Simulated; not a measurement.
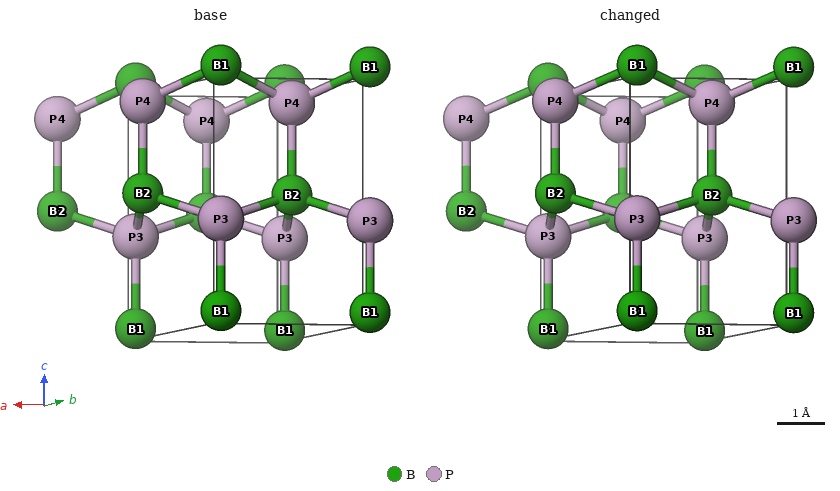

Left: crystalline BP (built on the wurtzite type) at its r2SCAN-relaxed geometry. Right: the same structure after one change, at the same scale. Style: ball-and-stick. Shown: the cell of the calculation, repeated 2 × 2 × 1 with one cell outlined, from a free direction.

Computed with DFT, PBE, plane waves, PAW. Set-up: plane-wave cutoff 420 eV; k-point mesh 12 × 12 × 6; occupations fermi dirac; smearing width 0.02 eV; no spin polarisation.

### What was changed?

The cell is strained by +5.0 % along a and none across it (volume +5.0 %). The atoms were relaxed with r2SCAN under that strain, and this is a single point on that geometry.

### What does the change do?

Energy change: +29.0 meV per atom. The pressure goes from 1.2 to −5.9 GPa. The principal stresses (compression positive) are −1.3 GPa along [1 2 0], −16.4 GPa along a, none along the third axis. The largest forces, 0.029 eV/Å, act on B1 and B2. Among the bonded contacts that change: B–P 1.959 → 1.969 to 2.015 Å, B–P 1.981 → 1.990 Å. The space group (tolerance 0.01 Å) goes from P6_3mc (No. 186) to Cmc2_1 (No. 36).

Of two timed runs behind this (PBE single point; inputs of 4 atoms), the shorter needed 3.5 s of wall time and the longer 7.6 s, on 2 threads (processor not recorded). Launch command: `dft run input.yaml --threads 2 --pin off --max-ram 2211MiB --backend cpu --events-out ev --progress --plain --runs-dir out`. The program was a development build.
